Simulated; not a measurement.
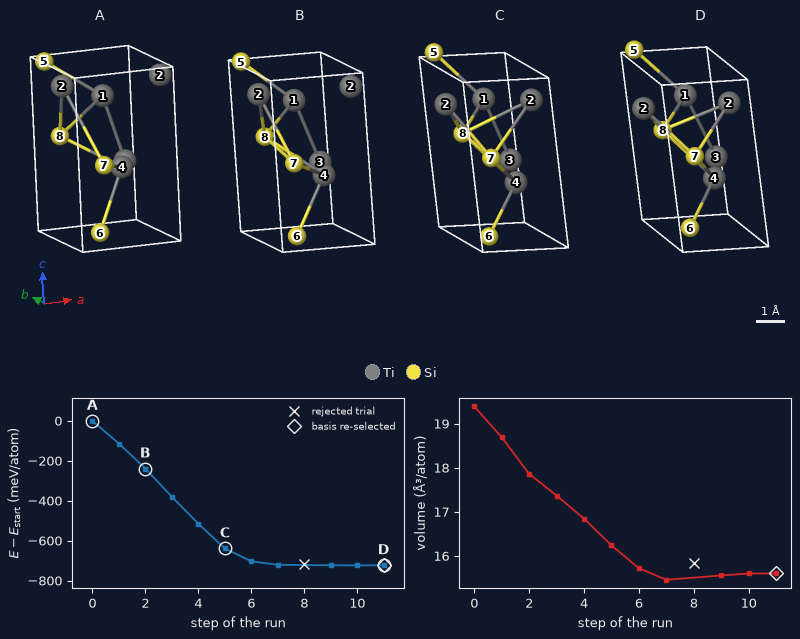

Frames of a relaxation of solid TiSi (a generated structure, set up in P1) (coarse preliminary run), marked on the history of the run. Style: ball-and-stick. Shown: the cell of the calculation, slightly off an axis.

Theory: DFT PBE, scalar-relativistic, plane waves, PAW.

The input:
```yaml
crystal:
  lattice:
    - [4.0659727146, 0.0, 0.0]
    - [1.5061612399, 6.1207350055, 0.0]
    - [0.5240127174, 1.03843758, 6.2338027498]
  atoms:
    - { symbol: Ti, position: [0.6272066794, 0.7999700004, 0.7611848563] }
    - { symbol: Ti, position: [0.9910846611, 0.279086933, 0.9205240416] }
    - { symbol: Ti, position: [0.8813975145, 0.9300192471, 0.3551072229] }
    - { symbol: Ti, position: [0.6355062186, 0.4516997972, 0.3937964427] }
    - { symbol: Si, position: [0.0778175611, 0.8580654026, 0.9855793286] }
    - { symbol: Si, position: [0.3990137505, 0.4840560332, 0.0274790391] }
    - { symbol: Si, position: [0.314023195, 0.1277691469, 0.463355547] }
    - { symbol: Si, position: [0.0739504197, 0.5693334396, 0.5929735218] }
basis:
  ecutwfc: 420
kpoints:
  mp_grid: { grid: [4, 4, 4] }
hamiltonian:
  xc: pbe
scf:
  occupations: { method: gaussian, width: 0.1 }
  lower_state_search: "off"
output:
  forces: true
  stress: true
  eigenvalues: true
relax:
  adjacent_minimum: "off"
  f_tol: 0.04
  max_steps: 70
  cell: { stress_tol: 0.4 }
```

Run as
```bash
dft run input.yaml --threads 1 --pin off --max-ram 2560MiB --backend cpu --events-out ev --progress --plain --runs-dir out
```

### Describe the path.

The energy falls by 723 meV per atom in 9 accepted moves (11 points after the start). The largest force component goes from 1.5 to 0.018 eV/Å. Pressure: −1.71 GPa at the start and 0.02 GPa at the end. The line search rejected the trial step at point 8 of the run, counted from 0. The SCF was repeated once at an unchanged geometry on a basis and grid sized afresh for the cell, which shifted the energy by 0.4 meV per atom at most. Ti2 moves most relative to the cell: 0.96 Å along [−3 −1 −2]. By element the largest moves are Ti 0.96 Å, Si 0.86 Å. The drawn cell changes as follows: a 4.066 → 3.645 Å (−10.4 %), b 6.303 → 6.172 Å (−2.1 %), c 6.341 → 6.152 Å (−3.0 %), α 79.7° → 71.7°, β 85.3° → 90.0°, γ 76.2° → 72.8°; the volume changes by −19.5 %. Near-neighbour distances that change, for instance: Ti2–Si7 4.523 → 2.627 Å, Ti3–Si6 4.598 → 2.872 Å, Ti2–Si8 4.269 → 2.687 Å, Ti4–Si5 3.944 → 2.569 Å. New bonds form, among them: Ti2–Si7 (4.52 → 2.63 Å), Ti2–Si8 (4.27 → 2.69 Å), Ti4–Si5 (3.77 → 2.57 Å), Ti4–Si5 (3.94 → 2.57 Å). Bond angles that change, for instance: Ti2–Si6–Ti4 128.5° → 178.5°, Ti1–Si6–Ti4 108.0° → 66.6°, Ti4–Si6–Si5 99.8° → 59.0°. The space group (tolerance 0.01 Å) goes from P1 (No. 1) to Cm (No. 8). Cost: 7.2 min on 1 thread of AMD EPYC (Zen 3) (shared host), peak memory 0.5 GiB. From step 0 to 2: Si7 moves most (0.38 Å), volume −7.9 %, energy −239 meV per atom. From step 2 to 5: Ti2 moves most (0.54 Å), volume −9.1 %, energy −400 meV per atom. From step 5 to 11: Ti3 moves most (0.36 Å), volume −3.9 %, energy −84.2 meV per atom.

```json
{"step": "0", "E − E(0), meV/atom": "0.00", "largest force component, eV/Å": "1.5237", "pressure, GPa": "-1.71", "volume, Å³/atom": "19.392", "note": ""}
{"step": "1", "E − E(0), meV/atom": "-113.44", "largest force component, eV/Å": "1.0204", "pressure, GPa": "-1.21", "volume, Å³/atom": "18.693", "note": ""}
{"step": "2", "E − E(0), meV/atom": "-238.80", "largest force component, eV/Å": "1.5433", "pressure, GPa": "-0.27", "volume, Å³/atom": "17.863", "note": ""}
{"step": "3", "E − E(0), meV/atom": "-380.03", "largest force component, eV/Å": "1.4639", "pressure, GPa": "-1.33", "volume, Å³/atom": "17.370", "note": ""}
{"step": "4", "E − E(0), meV/atom": "-514.74", "largest force component, eV/Å": "1.2662", "pressure, GPa": "-1.79", "volume, Å³/atom": "16.847", "note": ""}
{"step": "5", "E − E(0), meV/atom": "-638.75", "largest force component, eV/Å": "0.8001", "pressure, GPa": "-1.66", "volume, Å³/atom": "16.243", "note": ""}
{"step": "6", "E − E(0), meV/atom": "-703.22", "largest force component, eV/Å": "0.3685", "pressure, GPa": "-0.24", "volume, Å³/atom": "15.722", "note": ""}
{"step": "7", "E − E(0), meV/atom": "-720.45", "largest force component, eV/Å": "0.2114", "pressure, GPa": "1.18", "volume, Å³/atom": "15.460", "note": ""}
{"step": "8", "E − E(0), meV/atom": "-715.27", "largest force component, eV/Å": "0.7967", "pressure, GPa": "-1.97", "volume, Å³/atom": "15.849", "note": "rejected"}
{"step": "9", "E − E(0), meV/atom": "-722.95", "largest force component, eV/Å": "0.0940", "pressure, GPa": "0.37", "volume, Å³/atom": "15.559", "note": ""}
{"step": "10", "E − E(0), meV/atom": "-723.28", "largest force component, eV/Å": "0.0180", "pressure, GPa": "0.02", "volume, Å³/atom": "15.603", "note": ""}
{"step": "11", "E − E(0), meV/atom": "-722.92", "largest force component, eV/Å": "0.0180", "pressure, GPa": "0.02", "volume, Å³/atom": "15.603", "note": "same geometry, new basis"}
```

Limits of the set-up: the k-point mesh is coarse for a cell with partly filled bands.
